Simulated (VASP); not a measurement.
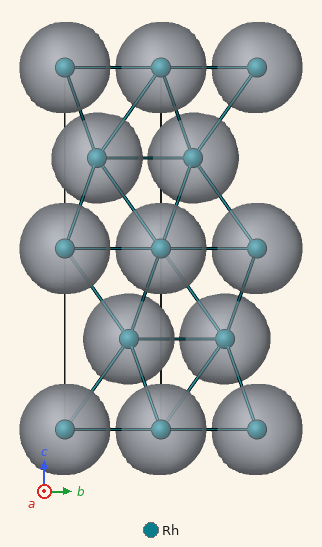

Rh. Isosurface of the valence electron density at 0.5 e/Å³ (grey), seen along the a axis. Sticks mark near contacts.

Space group P6₃/mmc; a generated structure, not necessarily the stable one.

These are results of Kohn-Sham DFT of a periodic cell, LDA, VASP PAW LDA potentials, recommended (VASP 6.6.1), not measurements.

The density is the valence pseudo-density of a PAW calculation; it isn't the true density close to the nuclei.

**Which contacts does the surface bridge?**

At this value the density breaks into separate islands; it holds about 80 % of the electrons treated as valence. It bridges none of the near contacts. It is pinched off along the shortest Rh–Rh (2.66 Å) contacts. On the grid the lowest density along these lines, outside the cores, is 0.4 e/Å³ (Rh–Rh, 2.66 Å).

Time and hardware: the LDA single point behind this (4 atoms in its input) needed 3.1 min of wall time on one MPI rank of Intel Xeon Platinum 8488C (Sapphire Rapids). Launch command: `mpirun -np 1 vasp_std > vasp.out`. The host was shared with other jobs.
